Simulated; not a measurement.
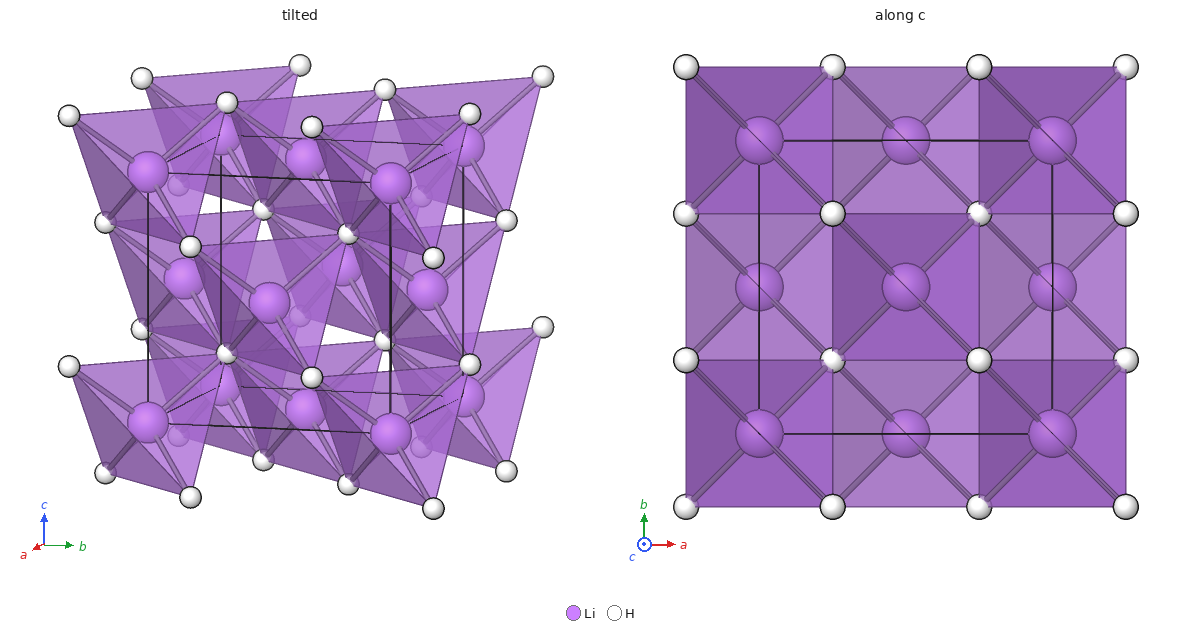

Polyhedral model, viewed slightly off an axis and along the c axis. The parallelepiped is the conventional unit cell. Some atoms of the next cells are drawn as well.

LiH, zinc blende (sphalerite type), space group F-43m (No. 216), a = 4.290 Å, b = 4.290 Å, c = 4.290 Å, α = 90.00°, β = 90.00°, γ = 90.00°. The structure comes from a structure type filled with these elements by a generator (whether the compound takes this form wasn't checked). Earlier steps of the study may have refined or changed the cell and positions. The program was used for an electronic-structure calculation on it.

This one geometry was computed with an electronic-structure code (DFT, plane waves, PAW) at six levels of theory: LDA, r2SCAN0, HSE06, Hartree-Fock, PBE0 and r2SCAN. It was relaxed beforehand with r2SCAN.

Question: Which level gives the highest pressure at this volume, and what does that say about its equilibrium volume?

Answer: Highest: Hartree-Fock (2.2 GPa), which points to the largest equilibrium volume. Lowest, with the smallest volume: LDA (-2.1 GPa). Levels within 0.5 GPa of each other can't be told apart.

Question: How does the band gap change with the level of theory?

Answer: LDA: a gap of 3.93 eV, indirect; r2SCAN: a gap of 4.72 eV, indirect; HSE06: a gap of 5.25 eV, indirect; PBE0: a gap of 5.97 eV, indirect; r2SCAN0: a gap of 6.31 eV, indirect; Hartree-Fock: a gap of 12.18 eV, indirect.

Question: Collect the results in a table.

Answer:
| level | cutoff (eV) | k-mesh of the run's cell | gap (eV) | pressure (GPa) |
| --- | --- | --- | --- | --- |
| LDA | 420 | 10×10×10 | 3.93 | -2.1 |
| r2SCAN0 | 500 | 8×8×8 | 6.31 | -0.2 |
| HSE06 | 420 | 8×8×8 | 5.25 | -0.3 |
| Hartree-Fock | 420 | 8×8×8 | 12.18 | 2.2 |
| PBE0 | 420 | 8×8×8 | 5.97 | -0.3 |
| r2SCAN | 500 | 10×10×10 | 4.72 | 0.0 |

Gaps are taken on the k-mesh, the band path or extra points of each run.

Cost: 6 timed runs behind this (inputs of 2 atoms) took 0.31 to 14 s of wall time each (median 9.3 s), on 2 threads of AMD EPYC 9R45 (Zen 5). For example: LDA single point, 0.31 s; r2SCAN single point, 0.58 s; PBE0 single point, 9.6 s; HSE06 single point, 9.9 s; r2SCAN0 single point, 14 s. Launch command: `dft run input.yaml --threads 2 --pin off --max-ram 2211MiB --backend cpu --events-out ev --progress --plain --runs-dir out`. The times give a sense of scale, and aren't a controlled comparison. The hosts were shared, so the times are rough. The program was a development build.
